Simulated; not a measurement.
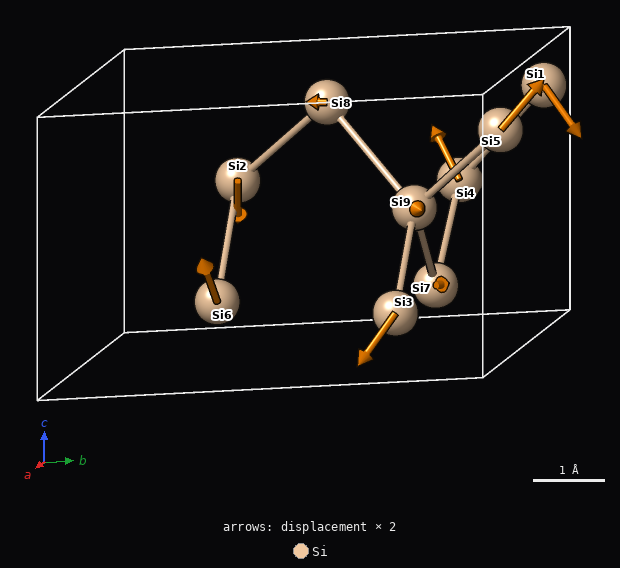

This is a relaxation of a crystal of Si (a generated structure, set up in P3_212) (coarse preliminary run). The starting structure is drawn; orange arrows show the displacements (the part carried along by the change of the cell is left out), 2 times their true length.

A ball-and-stick model of the cell of the calculation, seen slightly off an axis.

The calculation used DFT PBE, scalar-relativistic, plane waves, PAW. Set-up: plane-wave cutoff 420 eV; k-point mesh 3 × 3 × 4; occupations gaussian; smearing width 0.1 eV; no spin polarisation; cell and atoms relaxed; force threshold 0.04 eV/Å; at most 70 steps.

> What happened in the run?

Over 8 accepted moves (10 points after the start) the energy falls by 663 meV per atom. The largest force component goes from 2 to 0.028 eV/Å. The pressure goes from 34.21 to 0.05 GPa. The line search rejected the trial step at point 8 of the run, counted from 0. The SCF was repeated once at an unchanged geometry on a basis and grid sized afresh for the cell, which shifted the energy by 0.8 meV per atom at most. The largest moves relative to the cell, 0.49 Å, are those of Si1, Si2, Si3, Si4, Si5 and Si6. Si4 goes roughly along [−1 −1 2]. Cell: a = b 6.727 → 7.216 Å (+7.3 %), c 4.078 → 3.782 Å (−7.2 %). Volume +6.7 %. Among the contacts that change: Si1–Si6 3.391 → 2.448 Å, Si1–Si4 3.012 → 3.891 Å, Si1–Si7 3.246 → 2.899 Å, Si1–Si7 (another image) 2.086 → 2.425 Å. New near contacts form: Si1–Si6 (3.39 → 2.45 Å), Si2–Si5 (3.39 → 2.45 Å), Si3–Si4 (3.39 → 2.45 Å). Bond angles that change, for instance: Si6–Si2–Si8 98.6° → 73.4°, Si5–Si2–Si8 108.3° → 88.8°, Si2–Si8–Si6 92.4° → 106.7°. The space group stays P3_212 (No. 153). Cost: 61 s on 1 thread of Arm Neoverse V1, with other jobs on the host, peak memory 0.35 GiB.

Limits of the set-up: the k-point mesh may be coarse for a cell with partly filled bands.
